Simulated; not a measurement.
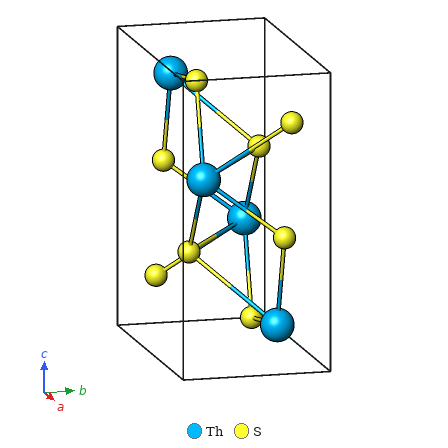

System: ThS₂, space group Pnma (No. 62) (cell built by us, not taken from a database). The picture shows the cell.

Input of the run:
```
crystal:
  lattice:
    - [7.2798116873, 0.0, 0.0]
    - [0.0, 4.2995655364, 0.0]
    - [0.0, 0.0, 8.6499399083]
  atoms:
    - { symbol: Th, position: [0.7497640972, 0.25, 0.61713256] }
    - { symbol: Th, position: [0.2497640972, 0.25, 0.88286744] }
    - { symbol: Th, position: [0.2502359028, 0.75, 0.38286744] }
    - { symbol: Th, position: [0.7502359028, 0.75, 0.11713256] }
    - { symbol: S, position: [0.6394175785, 0.25, 0.9291512843] }
    - { symbol: S, position: [0.1394175785, 0.25, 0.5708487157] }
    - { symbol: S, position: [0.3605824215, 0.75, 0.0708487157] }
    - { symbol: S, position: [0.8605824215, 0.75, 0.4291512843] }
    - { symbol: S, position: [0.5274663914, 0.25, 0.3351398304] }
    - { symbol: S, position: [0.0274663914, 0.25, 0.1648601696] }
    - { symbol: S, position: [0.4725336086, 0.75, 0.6648601696] }
    - { symbol: S, position: [0.9725336086, 0.75, 0.8351398304] }
basis:
  ecutwfc: 420
  ecutrho_ratio: 4
kpoints:
  mp_grid: { grid: [4, 6, 4] }
hamiltonian:
  xc: pbe
scf:
  occupations: { method: gaussian, width: 0.05 }
output:
  forces: true
  stress: true
  eigenvalues: true
elastic:
  mode: relaxed_ion
  stencil: two_point
```

Computed with an electronic-structure code: plane-wave density functional theory, PAW datasets, Gaussian smearing 0.05 eV: elastic constants from the stress of strained cells with relaxed atoms, Voigt order in the Cartesian frame of the cell vectors, engineering shear strains. Level: PBE, no spin polarisation.

```csv
setting,value
PAW set,soft_2
wave cutoff,420 eV
k mesh,4×6×4
```

What does the calculation give for the linear compressibility under hydrostatic pressure as a function of direction in the xy, xz and yz planes?

The linear compressibility is 3.28, 4.84 and 3.03 1/TPa along x, y and z. Over all directions E runs from 60 to 115 GPa, a ratio of 1.91. E is 107 GPa along x, 79 GPa along y and 105 GPa along z, and 80 GPa along the body diagonal x + y + z. The Hill averages are K = 90 GPa and G = 33 GPa, Poisson's ratio 0.34; K/G = 2.70.

Stiffness matrix C (GPa), Voigt order:
```csv
,xx,yy,zz,yz,xz,xy
xx,149.1,64.6,65.6,0.0,0.0,0.0
yy,64.6,120.3,68.0,0.0,0.0,0.0
zz,65.6,68.0,150.4,0.0,0.0,0.0
yz,0.0,0.0,0.0,19.2,0.0,0.0
xz,0.0,0.0,0.0,0.0,35.7,0.0
xy,0.0,0.0,0.0,0.0,0.0,46.3
```

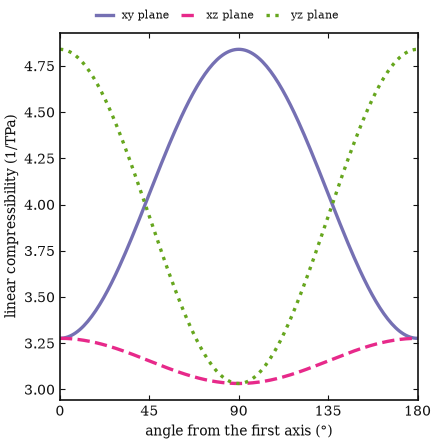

The PBE elastic-constant run behind this (12 atoms in its input) took 7.1 min on 8 threads (processor not recorded). The program was a development build.
